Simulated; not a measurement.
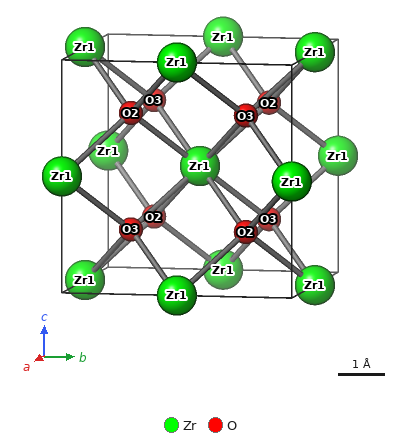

The structure (ball-and-stick view of the cell 4 times as large as that of the calculation, set on its symmetry axes, seen slightly off an axis; atoms are numbered from 1 in the order of the input). An atom can appear more than once, as a periodic image. Near neighbours in the periodic cell (some may lie outside the picture): Zr has 8 O at 2.22 Å; O has 4 Zr at 2.22 Å.

Band-structure calculation, with input and output: ZrO2

The run: band-structure calculation of ZrO2 (Fm-3m, 3 atoms in the cell). Method and program: DFT HSE06, scalar-relativistic, plane waves, PAW, no spin polarisation (unnamed code).

The structure was made by a generator, so it may or may not be a known phase. Figures and captions count atoms from 1; the log counts them from 0 in places.

The input
```yaml
crystal:
  lattice:
    - [0.0, 2.558001515, 2.558001515]
    - [2.558001515, 0.0, 2.558001515]
    - [2.558001515, 2.558001515, 0.0]
  atoms:
    - { symbol: Zr, position: [0.5, 0.5, 0.5] }
    - { symbol: O, position: [0.25, 0.25, 0.25] }
    - { symbol: O, position: [0.75, 0.75, 0.75] }
basis:
  ecutwfc: 420
kpoints:
  mp_grid: { grid: [6, 6, 6] }
  band_path:
    path:
      - [[0.0, 0.0, 0.0], [0.5, 0.0, 0.5], [0.625, 0.25, 0.625]]
      - [[0.375, 0.375, 0.75], [0.0, 0.0, 0.0], [0.5, 0.5, 0.5], [0.5, 0.25, 0.75], [0.5, 0.0, 0.5]]
    npoints: 4
hamiltonian:
  xc: hse06
scf:
  occupations: { method: gaussian, width: 0.02 }
output:
  forces: true
  stress: true
  eigenvalues: true
  populations: true
  dos: { projected: true, de: 0.02 }
  bader: false
  write_density: true
  write_potential: true
  elf: true
  volumetric_format: npy
```

Machine: 1 thread of Intel Xeon @ 2.70GHz, 189 GiB of memory available, shared host.

Command:
```bash
dft run input.yaml --threads 1 --pin off --max-ram 2560MiB --backend cpu --events-out ev --progress --plain --runs-dir out
```

What the program printed
```
Warning: output.stress: scf.convergence.dr2_threshold = 1e-7 eV (the SCF's general default) is looser than the 3e-10 eV advised for a printed stress (1e-10 eV for each atom of the cell: 3). What an SCF threshold leaves in a stress goes as its square root, and in the free energy as the threshold itself, and one threshold admits the most on a small cell: of the crystals measured, under no hybrid functional and no lock of the moments, on runs that ended without the residual-converged pass, on stresses that held no estimate of that error, the worst erred by over 100 MPa in a component at 1e-7 eV an atom and by under 5 at 1e-10. Set scf.convergence.dr2_threshold to 3e-10 eV or tighter. The threshold is an SCF's pass mark: one that does not reach it within its budget of iterations ends unconverged, or closes short of it on a stop that the run arms, and scf.convergence.dr2_threshold's page says what that costs each kind of run
Warning: output.stress: scf.exx.energy_threshold = 1e-6 eV is looser than the 3e-8 eV advised for a stress under a hybrid functional (1e-8 eV for each atom of the cell: 3). Every SCF of the exchange loop can meet its threshold on dr2 while the loop round them stops early: no threshold on dr2 bounds what that leaves in the stress. Set scf.exx.energy_threshold to 3e-8 eV or tighter. The threshold is the loop's pass mark: a loop that does not reach it within its budget of cycles ends unconverged, and scf.exx.energy_threshold's page has the law
Engine: dft, x86_64-unknown-linux-gnu
Pseudopotentials: kind: paw
Pseudopotential: Zr, paw, valence charge 12, recommended cutoff 420 eV (normal), Zr.paw
Pseudopotential: O, paw, valence charge 6, recommended cutoff 420 eV (normal), O.paw
Functional definition: HSE06
  parameter a = 0.25
  parameter omega = 0.11/bohr
  exchange = pbe_x - a*pbe_x_sr(omega) + a*exact_x_sr(omega)
  correlation = pbe_c
Crystal: 3 atoms, lattice volume = 33.476 Å³
Basis set: ecut = 420 eV, 645 PW (Γ), exchange–correlation on 50×50×50 points (8 copies of the dense FFT grid, shifted against one another)
Bands: 16, of which v1, the nominal top of the filled ones, is band 12 counted from 1 (11 counted from 0)
Symmetry: 48 space group operations
Space group: Fm-3m (ITA 225), of the structure as read, at distance tolerance 3.2e-5 Å
k-points: 16 of 216
Non-local potential: Zr, projectors of the file, l = 0: 3, l = 1: 2, l = 2: 2, l = 3: 2
Non-local potential: O, projectors of the file, l = 0: 2, l = 1: 2, l = 2: 1
PAW form: soft (Blöchl's): semilocal exchange-correlation on the pseudo side does not see the compensation charge
PAW frozen core: Zr, regenerated for the run's functional, and the local potential with it (the file was generated under x = pbe(κ = 0.804, μ = 0.2195149727645171), c = pbe(β = 0.06672455060314922))
PAW frozen core: O, regenerated for the run's functional, and the local potential with it (the file was generated under x = pbe(κ = 0.804, μ = 0.2195149727645171), c = pbe(β = 0.06672455060314922))
PAW one-centre angular grid: Zr, 590 points (default); XC on 64 Gauss nodes
PAW one-centre angular grid: O, 110 points (default); XC on 96 Gauss nodes
Initial density: superposition of atomic densities (neutral atoms: chi_scale 0, normalization atom), corrected by the library's trained network
Initial wavefunctions: pseudopotential atomic-orbital guess
Functional: x = pbe(κ = 0.804, μ = 0.2195149727645171), c = pbe(β = 0.06672455060314922), warm-up for x = pbe(κ = 0.804, μ = 0.2195149727645171) + 0.25 (exact − pbe) at short range (hse, ω = 0.20786987370883472 Å⁻¹), c = pbe(β = 0.06672455060314922); HSE06 as pw.x's `hse` composes it (authors' and Libxc's form: `xc: wpbeh`)
SCF iter   1: F=—  HF=-5323.821767 eV  |F-HF|=—  |Δ(HF+E_count)|=         —  Δρ=2.84e-3  dr2=2.15e-3  ethr=1.77e-3  ⟨swp⟩=5.3  Hψ=1091  notcnv=0
preconditioner: auto → none  [insulator: Δε(μ)=3.362 eV  Ē_g=17.160 eV  σ=0.020 eV  W_gap=1.00  n_scr=14 (ndim 8)  ℏωp=30.1 eV  f_vac=0.026  D(μ)=0.00/eV (n_scr^D=0)]
SCF iter   2: F=—  HF=-5323.821930 eV  |F-HF|=—  |Δ(HF+E_count)|=   1.63e-4  Δρ=2.00e-3  dr2=1.13e-3  ethr=8.98e-6  ⟨swp⟩=4.2  Hψ=824  notcnv=0  defer=3
iter 3 solved again at ethr=1.29e-7 eV; its pass at ethr=4.72e-6 eV (dr2=3.10e-5 eV) is discarded
SCF iter   3: F=-5323.821707 eV  HF=-5323.821684 eV  |F-HF|=2.29e-5  |Δ(HF+E_count)|=   2.46e-4  Δρ=6.12e-4  dr2=3.29e-5  ethr=1.29e-7  ⟨swp⟩=2.7  Hψ=1065  notcnv=0
SCF 1 stopped early in 3 iterations: F = -5323.821707 eV  dr2 = 3.29e-5
  greatest PAW one-centre occupation: 0.995 electrons in one spin orbital (limit 2), on the Zr atom at site 0 (counted from 0), in its partial waves of l = 0
Initial density: handed on by an earlier stage of this run
Initial wavefunctions: those handed on with the density
Functional: x = pbe(κ = 0.804, μ = 0.2195149727645171) + 0.25 (exact − pbe) at short range (hse, ω = 0.20786987370883472 Å⁻¹), c = pbe(β = 0.06672455060314922); HSE06 as pw.x's `hse` composes it (authors' and Libxc's form: `xc: wpbeh`)
Exchange kernel: α = 0.2500, screened, ω = 0.2079 Å⁻¹, Wigner–Seitz truncation, v(0) = 1045.7885 eV·Å³, q-mesh 6×6×6, nearest image of the exchange supercell L = 21.71 Å, pair-density grid 15×15×15, without the augmentation charges, whose exchange is taken in its separable form by FFT convolution over the k-point mesh (sized by the pseudopotential files, 20×20×20 at the most), smooth part of the exact exchange by density-matrix convolution
Frozen-core exchange: fock
SCF iter   1: F=—  HF=-5326.019623 eV  |F-HF|=—  |Δ(HF+E_count)|=         —  Δρ=1.47e-2  dr2=1.17e-1  ethr=1.37e-6  ⟨swp⟩=6.0  Hψ=1238  notcnv=0
preconditioner: auto → none  [insulator: Δε(μ)=5.288 eV  Ē_g=19.782 eV  σ=0.020 eV  W_gap=1.00  n_scr=14 (ndim 8)  ℏωp=30.1 eV  f_vac=0.026  D(μ)=0.00/eV (n_scr^D=0)]
SCF iter   2: F=—  HF=-5325.987483 eV  |F-HF|=—  |Δ(HF+E_count)|=   3.21e-2  Δρ=1.16e-2  dr2=2.41e-2  ethr=1.37e-6  ⟨swp⟩=5.6  Hψ=1122  notcnv=0
SCF iter   3: F=—  HF=-5325.992942 eV  |F-HF|=—  |Δ(HF+E_count)|=   5.46e-3  Δρ=4.03e-3  dr2=3.42e-3  ethr=1.37e-6  ⟨swp⟩=5.0  Hψ=871  notcnv=0
SCF iter   4: F=—  HF=-5325.991672 eV  |F-HF|=—  |Δ(HF+E_count)|=   1.27e-3  Δρ=1.72e-3  dr2=6.89e-4  ethr=1.37e-6  ⟨swp⟩=4.0  Hψ=746  notcnv=0
SCF iter   5: F=—  HF=-5325.991487 eV  |F-HF|=—  |Δ(HF+E_count)|=   1.85e-4  Δρ=2.23e-4  dr2=2.26e-4  ethr=1.37e-6  ⟨swp⟩=3.2  Hψ=477  notcnv=0
SCF iter   6: F=—  HF=-5325.993307 eV  |F-HF|=—  |Δ(HF+E_count)|=   1.82e-3  Δρ=1.60e-3  dr2=7.69e-4  ethr=2.95e-8  ⟨swp⟩=5.2  Hψ=924  notcnv=0
SCF iter   7: F=-5325.993078 eV  HF=-5325.993076 eV  |F-HF|=1.39e-6  |Δ(HF+E_count)|=   2.31e-4  Δρ=3.82e-5  dr2=5.81e-6  ethr=2.95e-8  ⟨swp⟩=5.0  Hψ=881  notcnv=0
SCF 2 stopped early in 7 iterations: F = -5325.993078 eV  dr2 = 5.81e-6
  greatest PAW one-centre occupation: 0.993 electrons in one spin orbital (limit 2), on the Zr atom at site 0 (counted from 0), in its partial waves of l = 0
hybrid outer 1: dexx = +1.535e-2 eV, tail = 2.27e-5 eV
Exchange kernel: α = 0.2500, screened, ω = 0.2079 Å⁻¹, Wigner–Seitz truncation, v(0) = 1045.7885 eV·Å³, q-mesh 6×6×6, nearest image of the exchange supercell L = 21.71 Å, pair-density grid 15×15×15, without the augmentation charges, whose exchange is taken in its separable form by FFT convolution over the k-point mesh (sized by the pseudopotential files, 20×20×20 at the most), smooth part of the exact exchange by density-matrix convolution
Frozen-core exchange: fock
SCF iter   1: F=—  HF=-5325.993023 eV  |F-HF|=—  |Δ(HF+E_count)|=         —  Δρ=1.59e-4  dr2=8.10e-6  ethr=4.74e-7  ⟨swp⟩=3.4  Hψ=612  notcnv=0
preconditioner: auto → none  [insulator: Δε(μ)=4.932 eV  Ē_g=19.631 eV  σ=0.020 eV  W_gap=1.00  n_scr=14 (ndim 8)  ℏωp=30.1 eV  f_vac=0.028  D(μ)=0.00/eV (n_scr^D=0)]
SCF iter   2: F=—  HF=-5325.993021 eV  |F-HF|=—  |Δ(HF+E_count)|=   2.31e-6  Δρ=2.17e-5  dr2=1.66e-7  ethr=3.29e-8  ⟨swp⟩=3.2  Hψ=542  notcnv=0
SCF iter   3: F=—  HF=-5325.993022 eV  |F-HF|=—  |Δ(HF+E_count)|=   8.86e-7  Δρ=1.96e-5  dr2=1.30e-7  ethr=2.62e-10  ⟨swp⟩=4.6  Hψ=758  notcnv=0
SCF iter   4: F=-5325.993022 eV  HF=-5325.993022 eV  |F-HF|=1.13e-9  |Δ(HF+E_count)|=   3.72e-8  Δρ=2.53e-6  dr2=2.47e-9  ethr=2.62e-10  ⟨swp⟩=4.0  Hψ=599  notcnv=0
SCF 3 converged in 4 iterations: F = -5325.993022 eV  dr2 = 2.47e-9
  Residual-converged pass: ⟨swp⟩=3.0  Hψ=558  notcnv=0  max |occ|·‖R‖ = 2.3e-6 eV (tolerance 2.4e-6 eV)  dr2=2.55e-9  dr2_onsite=1.53e-10  max |Δocc| = 0.0e0
```

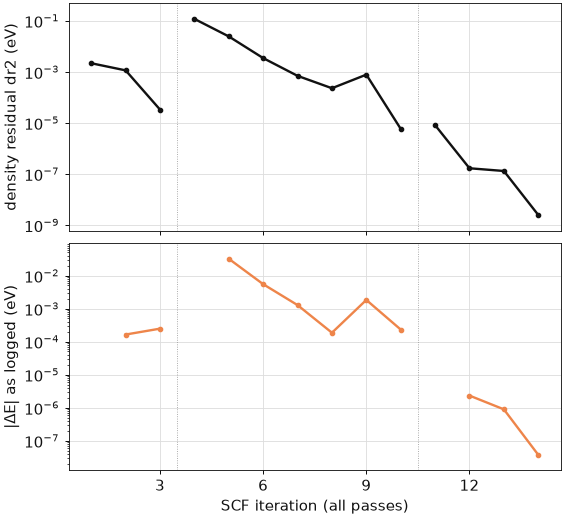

Convergence of the self-consistent field: density residual dr2 and size of the energy change against the SCF iteration. The run starts with a semilocal functional; after that each stretch between dotted lines is one SCF of the hybrid functional between two exact rebuilds of the exchange operator by the outer loop. Early passes are stopped at a loose threshold. The passes take 3, 7 and 4 iterations.

```
hybrid outer 2: dexx = +1.004e-6 eV, tail = 9.66e-9 eV, Δε = 1.29e-3 eV (about 2.71e-5 eV left of the loop's levels)
NSCF: frozen V_eff on 26 k-points
hybrid SCF converged: 2 outer / 11 inner (+3 warm-up), last move |dexx| = 1.00e-6 eV, tail = 9.66e-9 eV
Stability not checked: this state was not tested for a lower state beside it, because the functional holds exact exchange (a hybrid, or Hartree-Fock), whose exchange loop this test does not read (fock_operator; see scf.lower_state_search)
Free energy (F): -5325.993022 eV
Frozen-core exchange: fock
Harris-Foulkes:  -5325.993022 eV  (|F-HF|=1.13e-9)
Internal energy: -5325.993022 eV  (E = F + TS)
E sigma→0 (E₀):  -5325.993022 eV
Fermi energy:    13.375200 eV
--- Per-component energies (eV) ---
  E_band       = -114.112908
  E_kinetic    = 687.600686
  E_local      = -1147.731312  (includes V_loc(G=0)·N_el)
  E_nonlocal   = 167.301592
  E_hartree    = 378.807531
  E_xc         = -249.976334
  E_vxc        = -304.275427  (∫ρ·V_xc dr)
  E_exx        = -70.805393  (= α·E_x^exact, valence–valence)
  E_paw        = -3261.592995  (= ΣΔE_a)
  E_vpaw       = -133.018317  (= ΣTr[D̂ρ^β])
  E_aug_tail   = 0.004944  (compensation charges beyond the density's cutoff)
  E_ewald      = -1829.154323
  E_core_change = -0.447419  (= ΣΔE_core)
  E_smearing   = -0.000000  (= −TS)
  E_closure    = 0.000001  (closes the sum)
  Σ components = -5325.993022   (vs F -5325.993022, Δ=0.00e0)
--- Forces (eV/Å), atoms counted from 1 ---
  atom   1  Zr     0.00000000    -0.00000000     0.00000000
  atom   2  O      0.00000000     0.00000000    -0.00000000
  atom   3  O      0.00000000     0.00000000     0.00000000
  max |Σ_I F_I| component: 2.31e-18 eV/Å
--- Stress (GPa, compression-positive) ---
       -6.769155       0.000000      -0.000000
       -0.000000      -6.769155      -0.000000
       -0.000000      -0.000000      -6.769155
  P = ⅓ Tr σ = -6.7692 GPa (-67.692 kbar)
--- Band table (eV; the first three rows and the last of 16) ---
  k-point 0: bands = ["-40.1063", "-16.4993", "-16.4993", "-16.4993", "-8.9176", "-6.2624", "5.3507", "5.3507", "5.3507", "10.3269", "10.3269", "10.3269", "15.8392", "15.8392", "18.9016", "22.0306"]
  k-point 1: bands = ["-40.0943", "-16.7111", "-16.5193", "-16.5193", "-8.5257", "-6.5198", "5.6266", "5.6266", "6.0988", "9.6910", "9.8956", "9.8956", "16.2704", "16.2704", "19.5419", "21.2722"]
  k-point 2: bands = ["-40.0701", "-17.0905", "-16.5591", "-16.5591", "-7.9598", "-6.7441", "6.1938", "6.1938", "7.5365", "8.6601", "9.2920", "9.2920", "16.6102", "16.6102", "18.7132", "21.1354"]
  k-point 15: bands = ["-40.0419", "-17.1782", "-16.8642", "-16.6979", "-7.2820", "-6.8590", "5.2410", "6.6432", "7.9032", "8.8221", "9.4353", "10.7538", "16.6750", "17.2641", "18.4547", "19.1378"]
--- Löwdin populations: 3 sites ---
  site symbol       q [e]
     0     Zr     10.3549
     1      O      6.7640
     2      O      6.7640
  spilling = 0.004880 (of n_electrons = 24.000000)
```

File populations.tsv
```
# site	symbol	l	j	q
# orbitals = lowdin
# n_electrons = 24.000000
# spilling = 0.004880
0	Zr	0_4S	-	1.953601
0	Zr	0_5S	-	0.417273
0	Zr	1_4P	-	5.984312
0	Zr	2_4D	-	1.999732
1	O	0_2S	-	1.723744
1	O	1_2P	-	5.040234
2	O	0_2S	-	1.723744
2	O	1_2P	-	5.040234
```

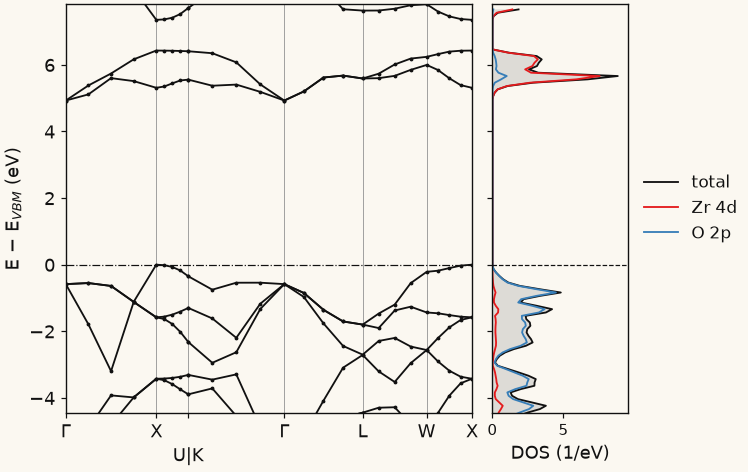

Band structure along Γ–X–U|K–Γ–L–W–X and density of states (projected on Löwdin-orthogonalised atomic shells), with energies from the valence-band top. There is a gap of 4.93 eV on this path, indirect, from X to Γ.

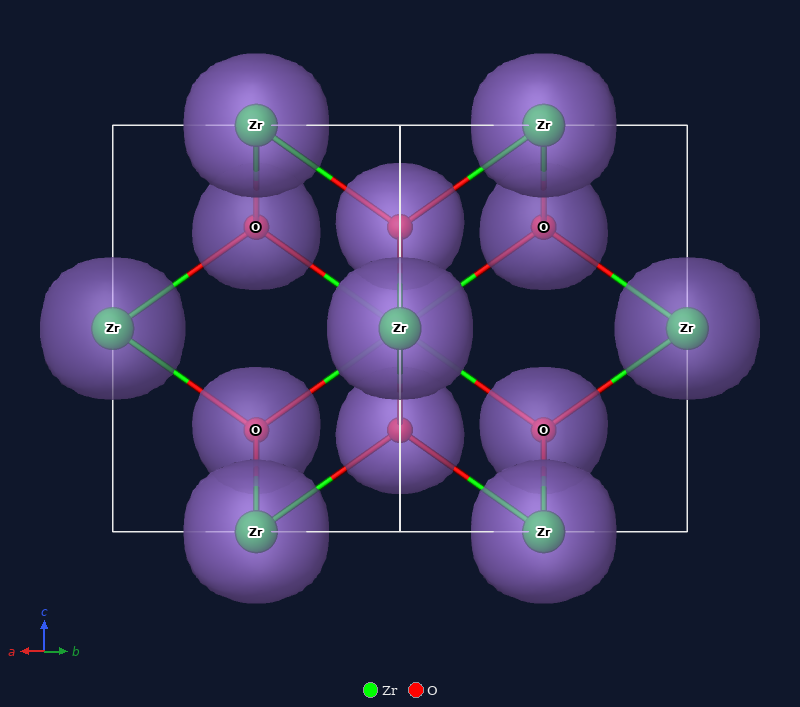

Isosurface of the valence pseudo-density at 0.8 e/Å³ (purple), seen along [110]. Sticks mark near contacts. The outline is the cell set on symmetry axes. At this value the density breaks into separate islands; it holds about 70 % of the electrons treated as valence (semicore included). It is pinched off along the Zr–O (2.22 Å) contacts. On the grid the lowest density along these lines, outside the cores, is 0.51 e/Å³ (Zr–O, 2.22 Å). In a PAW calculation such maps are meaningful between the atoms, not at the nuclei.

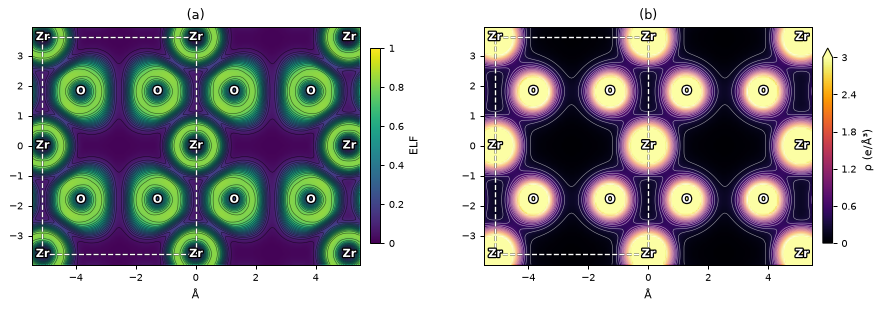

(a) ELF; (b) valence pseudo-density on the (101) plane of the conventional cell. Zr–O (2.22 Å): the density is about 0.51 e/Å³ at the midpoint; the ELF peaks at about 0.85 in the valence shell of O, 0.6 Å from its nucleus, and drops to about 0.20 between the two atoms. Away from the nuclei the density in this plane falls to 0.02 e/Å³ at its lowest. The strong features right at Zr lie inside the PAW spheres (semicore, d or f shells) and say nothing about bonding.

Summary

```json
{"quantity": "outcome", "value": "converged"}
{"quantity": "space group (tolerance 0.01 Å)", "value": "Fm-3m (225)"}
{"quantity": "electrons treated", "value": "24"}
{"quantity": "free energy", "value": "−5325.9930 eV"}
{"quantity": "Fermi energy", "value": "13.375 eV"}
{"quantity": "gap on the k-point mesh", "value": "4.93 eV"}
{"quantity": "gap on the band path", "value": "4.93 eV"}
{"quantity": "pressure", "value": "−6.77 GPa"}
{"quantity": "largest force (length of the vector)", "value": "under 0.001 eV/Å"}
{"quantity": "wall time", "value": "5.3 min"}
{"quantity": "peak memory", "value": "1.2 GiB"}
```

The program warns: the exchange loop's threshold is looser than advised for the stress; the SCF threshold is looser than advised for the printed stress. The cell is under a tension of 6.8 GPa at this level, so it is not at its volume of zero pressure.
